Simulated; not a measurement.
The coordinates of a crystal:

```yaml
crystal:
  lattice:
    - [4.80353, 0.00000, 0.00000]
    - [0.00000, 4.80353, 0.00000]
    - [0.00000, 0.00000, 4.80353]
  atoms:
    - { symbol: Gd, position: [0.00000, 0.00000, 0.00000] }
    - { symbol: Tl, position: [0.00000, 0.50000, 0.50000] }
    - { symbol: Tl, position: [0.50000, 0.50000, 0.00000] }
    - { symbol: Tl, position: [0.50000, 0.00000, 0.50000] }
```

Say what kind of structure these coordinates give.

It has the composition GdTl₃. Symmetry: Pm-3m (No. 221), primitive cubic lattice. The structure is of the kind named Cu₃Au (L1₂) type. It has 4 atoms to the cell (1 Gd, 3 Tl). Each Gd has twelve Tl in a cuboctahedral arrangement at 3.40 Å. The coordination shell of Tl holds eight Tl and four Gd in a cuboctahedral arrangement (3.40 Å to Tl, 3.40 Å to Gd). The bonds build a three-dimensional framework.

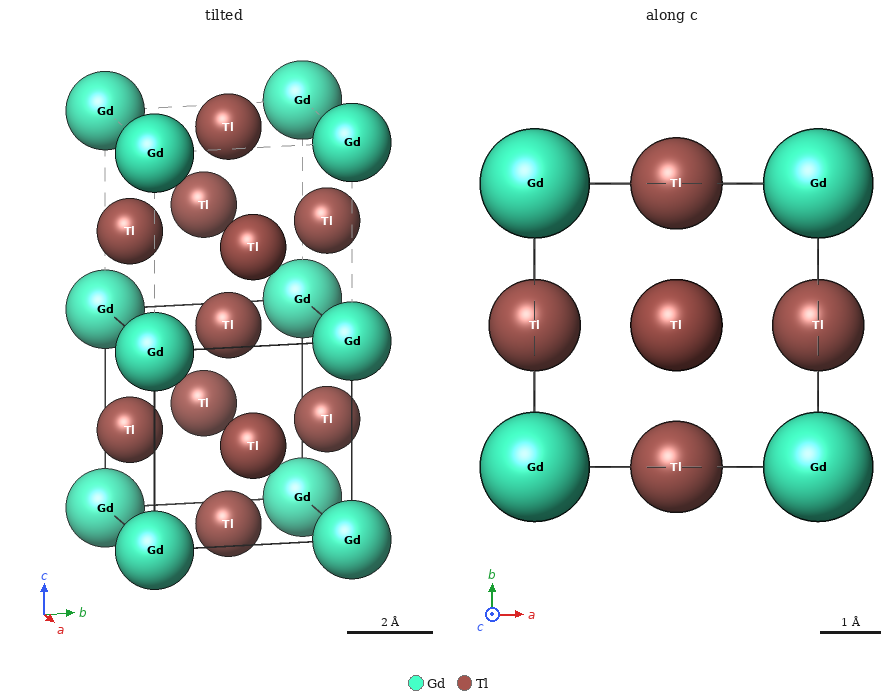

An orthographic spheres-only view of the structure, slightly off an axis and along the c axis. The conventional unit cell (solid box) is repeated to 1×1×2 cells.

The initial geometry was a structure type known for this compound. Earlier steps of the study, as a rule a relaxation of our own, may have changed the cell and positions, so they can lie some per cent off the listed ones. The program was used for an electronic-structure calculation on it.

The PBE+U single point behind this (8 atoms in its input) took 43 s (wall time) on 2 threads of Arm Neoverse V2, with a peak memory of 1.2 GiB. Launch command: `dft run input.yaml --threads 2 --pin off --max-ram 2662MiB --backend cpu --events-out ev --progress --plain --runs-dir out`. The host was shared, so the time is rough. The program was a development build.
